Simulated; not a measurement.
# Geometry relaxation, with input and output: C6H (part 1 of 2)

- system: C6H (14 atoms in the cell)
- method: DFT PBE, scalar-relativistic, plane waves, PAW, no spin polarisation

It belongs to a series of runs on one base structure; here: zigzag ribbon, 6 formula units a period, edges capped with H. Figures and captions count atoms from 1; the log counts them from 0 in places.

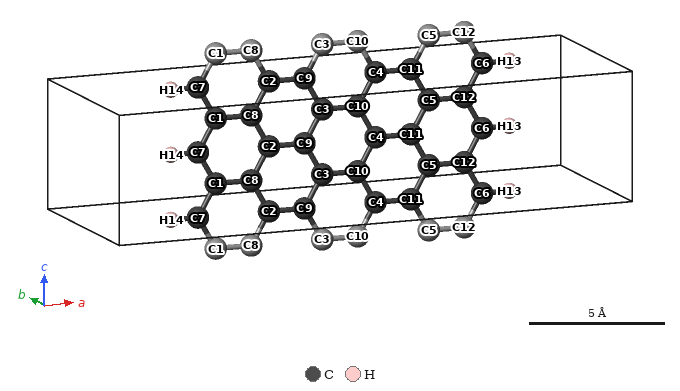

Figure 1. The starting structure (ball-and-stick view of the 2 repeat of the cell, with the vacuum cut short, seen slightly off an axis; neighbours outside the cell are drawn fainter; atoms are numbered from 1 in the order of the input). An atom can appear more than once, as a periodic image.

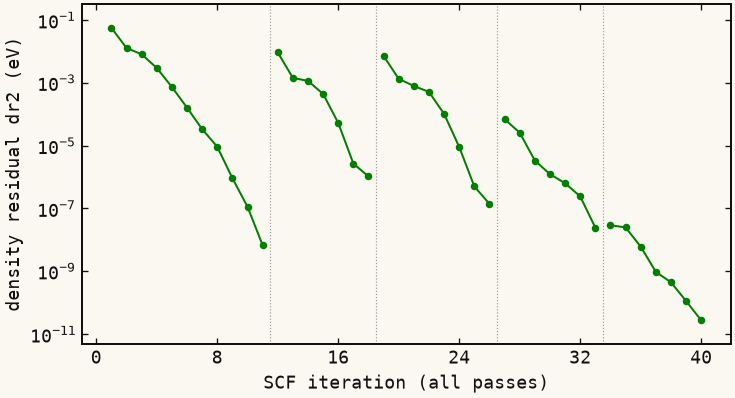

Figure 2. Convergence of the self-consistent field: density residual dr2 against the SCF iteration. The dotted lines part the SCF passes of the relaxation: geometry steps, rejected trials and re-solves on a re-selected basis. The 5 passes take 7 to 11 iterations each, 40 in all.

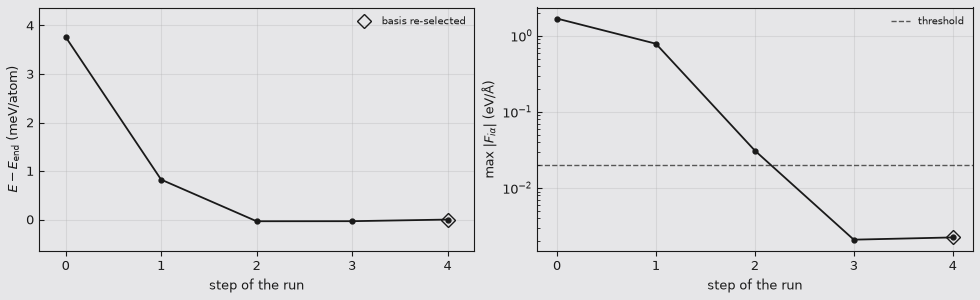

Figure 3. Progress of the relaxation, step by step (the first geometry is step 0 here and step 1 in the log).

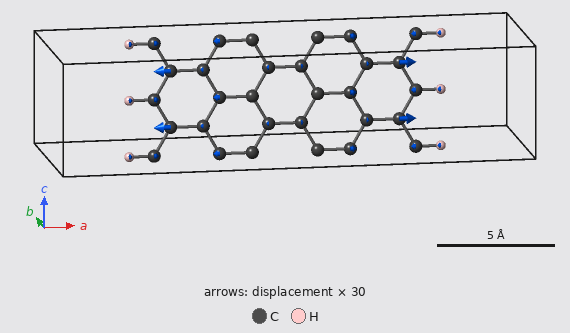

Figure 4. The starting structure with the displacements as blue arrows, magnified 30 times (ball-and-stick view of the 2 repeat of the cell, with the vacuum cut short, seen slightly off an axis). Over 3 geometry steps the energy falls by 3.8 meV per atom. The largest force component goes from 1.7 to 0.0022 eV/Å. The largest moves relative to the cell, 0.025 Å, are those of C1 and C12. By element the largest moves are C 0.025 Å, H 0.005 Å. Along the periodic axis the drawn cell goes c 4.933 → 4.926 Å (−0.1 %). Among the contacts that change: C1–C8 1.424 → 1.445 Å, C1–C7 1.424 → 1.407 Å, C2–C9 1.424 → 1.433 Å, C2–C8 1.424 → 1.420 Å. Among the angles that change: C7–C1–C7 120.0° → 122.2°. A last SCF at the same geometry on a re-selected plane-wave basis shifts the energy by +0.0 meV per atom. (Atoms are counted from 1 in the order of the input.)

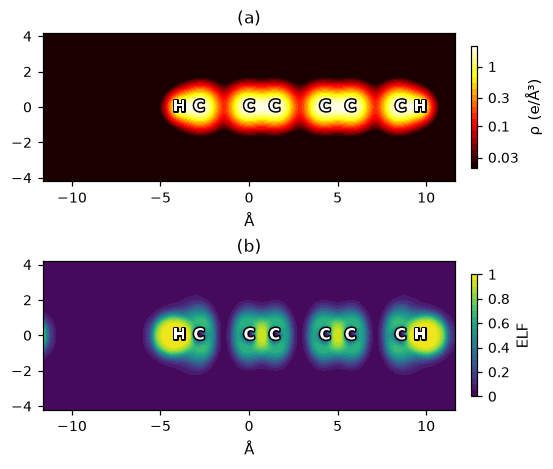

Figure 5. (a) valence charge density (pseudo); (b) electron localisation function on the (001) plane of the calculation cell, a cut from vacuum to vacuum. The section cuts through C and H sites. C–H (1.09 Å): ρ is about 2 e/Å³ halfway; the ELF climbs to about 1 towards the hydrogen, as it does in any bond to H (a covalent bond by its length). The density dies away to nearly zero in the vacuum. Core electrons are frozen (PAW), so the fields are smoothed inside the atomic spheres.

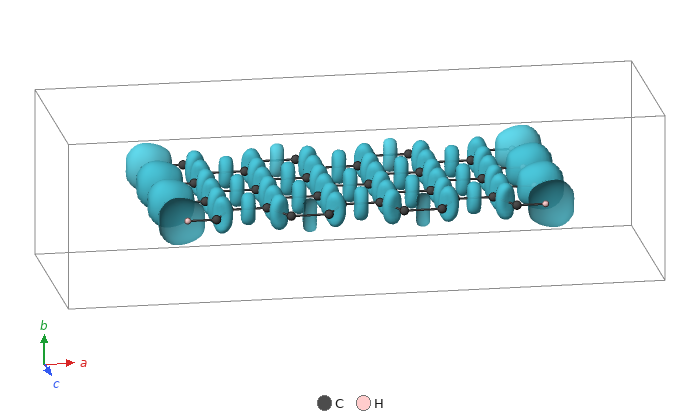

Figure 6. Isosurface of the ELF at 0.8 (cyan), seen from the side, at a tilt. Core shells and regions of very low density are left out. Sticks mark near contacts. C–C (1.41 Å): the ELF peaks at about 0.95 between the atoms, which marks a covalent bond.

These pictures come from the run below.

**The input**
```yaml
crystal:
  lattice:
    - [22.6, 0.0, 0.0]
    - [0.0, 9.3, 0.0]
    - [0.0, 0.0, 2.4665450959]
  atoms:
    - { symbol: C, position: [0.2794596609, 0.5, 0.5] }
    - { symbol: C, position: [0.3739769491, 0.5, 0.0] }
    - { symbol: C, position: [0.4684942373, 0.5, 0.5] }
    - { symbol: C, position: [0.5630115254, 0.5, 0.0] }
    - { symbol: C, position: [0.6575288136, 0.5, 0.5] }
    - { symbol: C, position: [0.7520461018, 0.5, 0.0] }
    - { symbol: C, position: [0.2479538982, 0.5, 0.0] }
    - { symbol: C, position: [0.3424711864, 0.5, 0.5] }
    - { symbol: C, position: [0.4369884746, 0.5, 0.0] }
    - { symbol: C, position: [0.5315057627, 0.5, 0.5] }
    - { symbol: C, position: [0.6260230509, 0.5, 0.0] }
    - { symbol: C, position: [0.7205403391, 0.5, 0.5] }
    - { symbol: H, position: [0.8002761903, 0.5, 1.0] }
    - { symbol: H, position: [0.1997238097, 0.5, 0.0] }
basis:
  ecutwfc: 420
kpoints:
  mp_grid: { grid: [1, 1, 36] }
hamiltonian:
  xc: pbe
scf:
  occupations: { method: gaussian, width: 0.05 }
output:
  forces: true
  stress: true
  eigenvalues: true
  populations: true
  write_density: true
  write_potential: true
  elf: true
  volumetric_format: npy
relax:
  adjacent_minimum: "off"
  f_tol: 0.02
  max_steps: 45
  cell: { fix: [a, b, alpha, beta, gamma], stress_tol: 0.03 }
```

Launch command:
```bash
dft run input.yaml --threads 4 --pin off --max-ram 11264MiB --backend cpu --events-out ev --progress --plain --runs-dir out
```

**The program's output**
```
Engine: dft, x86_64-unknown-linux-gnu
Pseudopotentials: kind: paw
Pseudopotential: C, paw, valence charge 4, recommended cutoff 420 eV (normal), C.paw
Pseudopotential: H, paw, valence charge 1, recommended cutoff 420 eV (normal), H.paw
Functional definition: PBE
  parameter kappa = 0.804
  parameter beta = 0.06672455060314922
  exchange = pbe_x(kappa = kappa, mu = beta*pi^2/3)
  correlation = pbe_c(beta = beta)
Crystal: 14 atoms, lattice volume = 518.418 Å³
Basis set: ecut = 420 eV, 10069 PW (Γ), exchange–correlation on 320×128×36 points (8 copies of the dense FFT grid, shifted against one another)
Bands: 39, of which v1, the nominal top of the filled ones, is band 25 counted from 1 (24 counted from 0)
Symmetry: 8 space group operations
Space group: Pmmm (ITA 47), of the structure as read, at distance tolerance 8.0e-5 Å
k-points: 19 of 36
Non-local potential: C, projectors of the file, l = 0: 2, l = 1: 2, l = 2: 1
Non-local potential: H, projectors of the file, l = 0: 2, l = 1: 1
PAW form: soft (Blöchl's): semilocal exchange-correlation on the pseudo side does not see the compensation charge
PAW one-centre angular grid: C, 110 points (default); XC on 64 Gauss nodes
PAW one-centre angular grid: H, 110 points (default); XC on 64 Gauss nodes
Initial density: superposition of atomic densities (neutral atoms: chi_scale 0, normalization atom), corrected by the library's trained network
Initial wavefunctions: pseudopotential atomic-orbital guess
Functional: x = pbe(κ = 0.804, μ = 0.2195149727645171), c = pbe(β = 0.06672455060314922)
SCF iter   1: F=—  HF=-3042.537539 eV  |F-HF|=—  |Δ(HF+E_count)|=         —  Δρ=2.26e-3  dr2=5.60e-2  ethr=1.77e-3  ⟨swp⟩=11.4  Hψ=4939  notcnv=0  defer=75
preconditioner: auto → LDOS  [metal: Δε(μ)=0.003 eV  Ē_g=13.999 eV  σ=0.050 eV  W_gap=0.03  n_scr=56 (ndim 8)  ℏωp=11.5 eV  f_vac=0.708  D(μ)=8.84/eV (n_scr^D=52)  β→1.0]
SCF iter   2: F=—  HF=-3042.531012 eV  |F-HF|=—  |Δ(HF+E_count)|=   6.53e-3  Δρ=1.20e-3  dr2=1.28e-2  ethr=1.12e-4  ⟨swp⟩=4.0  Hψ=1514  notcnv=0  defer=156
SCF iter   3: F=—  HF=-3042.531454 eV  |F-HF|=—  |Δ(HF+E_count)|=   4.42e-4  Δρ=8.06e-4  dr2=8.07e-3  ethr=2.55e-5  ⟨swp⟩=2.5  Hψ=1097  notcnv=0  defer=156
SCF iter   4: F=—  HF=-3042.530667 eV  |F-HF|=—  |Δ(HF+E_count)|=   7.86e-4  Δρ=6.08e-4  dr2=2.96e-3  ethr=1.61e-5  ⟨swp⟩=2.5  Hψ=1054  notcnv=0  defer=156
SCF iter   5: F=—  HF=-3042.530607 eV  |F-HF|=—  |Δ(HF+E_count)|=   6.02e-5  Δρ=2.81e-4  dr2=7.36e-4  ethr=5.91e-6  ⟨swp⟩=2.3  Hψ=1115  notcnv=0  defer=156
SCF iter   6: F=—  HF=-3042.530690 eV  |F-HF|=—  |Δ(HF+E_count)|=   8.26e-5  Δρ=1.54e-4  dr2=1.61e-4  ethr=1.47e-6  ⟨swp⟩=2.2  Hψ=1025  notcnv=0  defer=156
SCF iter   7: F=—  HF=-3042.530683 eV  |F-HF|=—  |Δ(HF+E_count)|=   7.01e-6  Δρ=7.55e-5  dr2=3.35e-5  ethr=3.23e-7  ⟨swp⟩=2.2  Hψ=1042  notcnv=0  defer=156
SCF iter   8: F=—  HF=-3042.530952 eV  |F-HF|=—  |Δ(HF+E_count)|=   2.70e-4  Δρ=4.07e-5  dr2=9.17e-6  ethr=6.71e-8  ⟨swp⟩=2.0  Hψ=1033  notcnv=0  defer=156
SCF iter   9: F=—  HF=-3042.530960 eV  |F-HF|=—  |Δ(HF+E_count)|=   7.98e-6  Δρ=1.69e-5  dr2=9.22e-7  ethr=1.83e-8  ⟨swp⟩=2.0  Hψ=960  notcnv=0  defer=156
SCF iter  10: F=—  HF=-3042.530967 eV  |F-HF|=—  |Δ(HF+E_count)|=   6.39e-6  Δρ=6.58e-6  dr2=1.13e-7  ethr=1.84e-9  ⟨swp⟩=2.2  Hψ=976  notcnv=0  defer=156
SCF iter  11: F=-3042.530969 eV  HF=-3042.530969 eV  |F-HF|=1.03e-7  |Δ(HF+E_count)|=   2.02e-6  Δρ=1.44e-6  dr2=6.76e-9  ethr=2.00e-10  ⟨swp⟩=26.9  Hψ=7595  notcnv=0
SCF 1 converged in 11 iterations: F = -3042.530969 eV  dr2 = 6.76e-9
  greatest PAW one-centre occupation: 0.672 electrons in one spin orbital (limit 2), on the C atom at site 7 (counted from 0), in its partial waves of l = 0
relax step   1: F+E_penalty+E_count = -3042.53096893 eV  Δ(F+E_penalty+E_count) = +0.000e0 eV  max|allowed force component| = 1.683e0 eV/Å  Δτ_max = 0.0000 Å  P = -0.182 GPa  Ω = 518.418 Å³  fix = [a, b, alpha, beta, gamma]  reactions: a +0.165, b -0.013 GPa  (11 SCF iters, dr2 threshold 1.00e-7 eV, accepted)
Crystal: 14 atoms, lattice volume = 518.098 Å³
Basis set: ecut = 420 eV, 10061 PW (Γ), exchange–correlation on 320×128×36 points (8 copies of the dense FFT grid, shifted against one another)
Initial density: handed on by an earlier stage of this run
Initial wavefunctions: those handed on with the density
iter 1 solved again at ethr=1.86e-5 eV; its pass at ethr=3.10e-3 eV (dr2=9.30e-3 eV) is discarded
SCF iter   1: F=—  HF=-3042.573747 eV  |F-HF|=—  |Δ(HF+E_count)|=         —  Δρ=1.18e-3  dr2=9.27e-3  ethr=1.86e-5  ⟨swp⟩=2.1  Hψ=2670  notcnv=0
preconditioner: auto → LDOS  [metal: Δε(μ)=0.002 eV  Ē_g=13.880 eV  σ=0.050 eV  W_gap=0.03  n_scr=56 (ndim 8)  ℏωp=11.5 eV  f_vac=0.713  D(μ)=7.78/eV (n_scr^D=46)  β→1.0]
SCF iter   2: F=—  HF=-3042.571315 eV  |F-HF|=—  |Δ(HF+E_count)|=   2.43e-3  Δρ=5.05e-4  dr2=1.43e-3  ethr=1.85e-5  ⟨swp⟩=3.0  Hψ=1405  notcnv=0
SCF iter   3: F=—  HF=-3042.571857 eV  |F-HF|=—  |Δ(HF+E_count)|=   5.42e-4  Δρ=3.33e-4  dr2=1.15e-3  ethr=2.86e-6  ⟨swp⟩=2.6  Hψ=1345  notcnv=0
SCF iter   4: F=—  HF=-3042.572104 eV  |F-HF|=—  |Δ(HF+E_count)|=   2.47e-4  Δρ=1.98e-4  dr2=4.40e-4  ethr=2.29e-6  ⟨swp⟩=2.4  Hψ=1332  notcnv=0
SCF iter   5: F=—  HF=-3042.572091 eV  |F-HF|=—  |Δ(HF+E_count)|=   1.35e-5  Δρ=8.25e-5  dr2=5.27e-5  ethr=8.80e-7  ⟨swp⟩=2.0  Hψ=1320  notcnv=0
SCF iter   6: F=—  HF=-3042.572104 eV  |F-HF|=—  |Δ(HF+E_count)|=   1.35e-5  Δρ=2.00e-5  dr2=2.67e-6  ethr=1.05e-7  ⟨swp⟩=2.2  Hψ=1336  notcnv=0
SCF iter   7: F=-3042.572108 eV  HF=-3042.572108 eV  |F-HF|=6.65e-7  |Δ(HF+E_count)|=   3.54e-6  Δρ=1.11e-5  dr2=1.04e-6  ethr=2.80e-9  ⟨swp⟩=17.6  Hψ=6579  notcnv=0
SCF 2 converged in 7 iterations: F = -3042.572108 eV  dr2 = 1.04e-6
  greatest PAW one-centre occupation: 0.673 electrons in one spin orbital (limit 2), on the C atom at site 11 (counted from 0), in its partial waves of l = 0
relax step   2: F+E_penalty+E_count = -3042.57210840 eV  Δ(F+E_penalty+E_count) = -4.114e-2 eV  max|allowed force component| = 7.861e-1 eV/Å  Δτ_max = 0.0123 Å  P = -0.069 GPa  Ω = 518.098 Å³  energy of the carried Pulay correction = +2.372e-4 eV  fix = [a, b, alpha, beta, gamma]  reactions: a +0.172, b -0.012 GPa  (7 SCF iters, dr2 threshold 1.40e-6 eV, accepted)
Crystal: 14 atoms, lattice volume = 517.537 Å³
Basis set: ecut = 420 eV, 10057 PW (Γ), exchange–correlation on 320×128×36 points (8 copies of the dense FFT grid, shifted against one another)
iter 1 solved again at ethr=1.41e-5 eV; its pass at ethr=3.10e-3 eV (dr2=7.06e-3 eV) is discarded
SCF iter   1: F=—  HF=-3042.585643 eV  |F-HF|=—  |Δ(HF+E_count)|=         —  Δρ=1.17e-3  dr2=7.15e-3  ethr=1.41e-5  ⟨swp⟩=2.3  Hψ=2655  notcnv=0
preconditioner: auto → LDOS  [metal: Δε(μ)=0.021 eV  Ē_g=13.890 eV  σ=0.050 eV  W_gap=0.22  n_scr=56 (ndim 8)  ℏωp=11.5 eV  f_vac=0.713  D(μ)=7.41/eV (n_scr^D=46)  β→1.0]
SCF iter   2: F=—  HF=-3042.583573 eV  |F-HF|=—  |Δ(HF+E_count)|=   2.07e-3  Δρ=4.74e-4  dr2=1.33e-3  ethr=1.41e-5  ⟨swp⟩=2.4  Hψ=1399  notcnv=0
SCF iter   3: F=—  HF=-3042.584125 eV  |F-HF|=—  |Δ(HF+E_count)|=   5.51e-4  Δρ=3.14e-4  dr2=7.92e-4  ethr=2.66e-6  ⟨swp⟩=2.0  Hψ=1403  notcnv=0
SCF iter   4: F=—  HF=-3042.584094 eV  |F-HF|=—  |Δ(HF+E_count)|=   3.03e-5  Δρ=2.06e-4  dr2=5.11e-4  ethr=1.58e-6  ⟨swp⟩=2.3  Hψ=1205  notcnv=0
SCF iter   5: F=—  HF=-3042.584096 eV  |F-HF|=—  |Δ(HF+E_count)|=   1.87e-6  Δρ=1.00e-4  dr2=1.02e-4  ethr=1.02e-6  ⟨swp⟩=1.8  Hψ=923  notcnv=0
SCF iter   6: F=—  HF=-3042.584117 eV  |F-HF|=—  |Δ(HF+E_count)|=   2.12e-5  Δρ=3.01e-5  dr2=9.03e-6  ethr=2.04e-7  ⟨swp⟩=2.3  Hψ=1311  notcnv=0
iter 7 did not close the SCF: its close was put off until two iterations running show no level that it waits for move by more than its bar (scf_convergence_deferred on its scf_iter line)
SCF iter   7: F=-3042.584119 eV  HF=-3042.584118 eV  |F-HF|=9.84e-7  |Δ(HF+E_count)|=   7.59e-7  Δρ=7.85e-6  dr2=5.00e-7  ethr=2.80e-9  ⟨swp⟩=15.5  Hψ=6847  notcnv=0
SCF iter   8: F=-3042.584119 eV  HF=-3042.584119 eV  |F-HF|=1.04e-7  |Δ(HF+E_count)|=   1.00e-6  Δρ=4.64e-6  dr2=1.39e-7  ethr=9.99e-10  ⟨swp⟩=11.0  Hψ=5626  notcnv=0
the search or the solves at the SCF's close seem to have found levels that the self-consistency loop had missed (the run counts 1). By its estimate they hold under 1e-12 electrons; where the run keeps them, the occupations were computed again with them
SCF 3 converged in 8 iterations: F = -3042.584119 eV  dr2 = 1.39e-7
  greatest PAW one-centre occupation: 0.674 electrons in one spin orbital (limit 2), on the C atom at site 6 (counted from 0), in its partial waves of l = 0
relax step   3: F+E_penalty+E_count = -3042.58411922 eV  Δ(F+E_penalty+E_count) = -1.201e-2 eV  max|allowed force component| = 3.105e-2 eV/Å  Δτ_max = 0.0135 Å  P = +0.005 GPa  Ω = 517.537 Å³  energy of the carried Pulay correction = +6.523e-4 eV  fix = [a, b, alpha, beta, gamma]  reactions: a -0.024, b -0.012 GPa  (8 SCF iters, dr2 threshold 1.40e-6 eV, accepted)
Crystal: 14 atoms, lattice volume = 517.678 Å³
iter 1 solved again at ethr=1.52e-7 eV; its pass at ethr=3.10e-3 eV (dr2=7.58e-5 eV) is discarded
SCF iter   1: F=—  HF=-3042.583880 eV  |F-HF|=—  |Δ(HF+E_count)|=         —  Δρ=1.34e-4  dr2=6.94e-5  ethr=1.52e-7  ⟨swp⟩=2.2  Hψ=2301  notcnv=0
preconditioner: auto → LDOS  [metal: Δε(μ)=0.002 eV  Ē_g=13.889 eV  σ=0.050 eV  W_gap=0.02  n_scr=56 (ndim 8)  ℏωp=11.5 eV  f_vac=0.714  D(μ)=7.83/eV (n_scr^D=46)  β→1.0]
SCF iter   2: F=—  HF=-3042.583982 eV  |F-HF|=—  |Δ(HF+E_count)|=   1.02e-4  Δρ=6.34e-5  dr2=2.57e-5  ethr=1.39e-7  ⟨swp⟩=2.0  Hψ=1367  notcnv=0
SCF iter   3: F=—  HF=-3042.584101 eV  |F-HF|=—  |Δ(HF+E_count)|=   1.19e-4  Δρ=2.47e-5  dr2=3.34e-6  ethr=5.14e-8  ⟨swp⟩=2.0  Hψ=1336  notcnv=0
SCF iter   4: F=—  HF=-3042.584101 eV  |F-HF|=—  |Δ(HF+E_count)|=   3.30e-7  Δρ=1.20e-5  dr2=1.23e-6  ethr=6.68e-9  ⟨swp⟩=2.2  Hψ=1147  notcnv=0
SCF iter   5: F=—  HF=-3042.584102 eV  |F-HF|=—  |Δ(HF+E_count)|=   7.94e-7  Δρ=8.43e-6  dr2=6.34e-7  ethr=2.46e-9  ⟨swp⟩=1.2  Hψ=787  notcnv=0
SCF iter   6: F=—  HF=-3042.584103 eV  |F-HF|=—  |Δ(HF+E_count)|=   9.27e-7  Δρ=4.79e-6  dr2=2.41e-7  ethr=1.27e-9  ⟨swp⟩=2.6  Hψ=1154  notcnv=0
SCF iter   7: F=-3042.584103 eV  HF=-3042.584103 eV  |F-HF|=1.45e-7  |Δ(HF+E_count)|=   1.68e-7  Δρ=1.46e-6  dr2=2.44e-8  ethr=1.21e-10  ⟨swp⟩=11.8  Hψ=6033  notcnv=0
SCF 4 converged in 7 iterations: F = -3042.584103 eV  dr2 = 2.44e-8
relax step   4: F+E_penalty+E_count = -3042.58410326 eV  Δ(F+E_penalty+E_count) = +1.597e-5 eV  max|allowed force component| = 2.097e-3 eV/Å  Δτ_max = 0.0014 Å  P = -0.004 GPa  Ω = 517.678 Å³  energy of the carried Pulay correction = +5.478e-4 eV  fix = [a, b, alpha, beta, gamma]  reactions: a -0.001, b -0.012 GPa  (7 SCF iters, dr2 threshold 6.03e-8 eV, accepted)
Initial wavefunctions: pseudopotential atomic-orbital guess (no wavefunctions were taken with the density)
iter 1 solved again at ethr=4.55e-7 eV; its pass at ethr=3.10e-3 eV (dr2=2.27e-4 eV) is discarded
```

Timing: the PBE cell relaxation behind this (14 atoms in its input) needed 31 s of wall time on 4 threads of Intel Xeon 6975P-C (Granite Rapids), with a peak memory of 1.2 GiB. The host was shared with other jobs. The program was a development build.
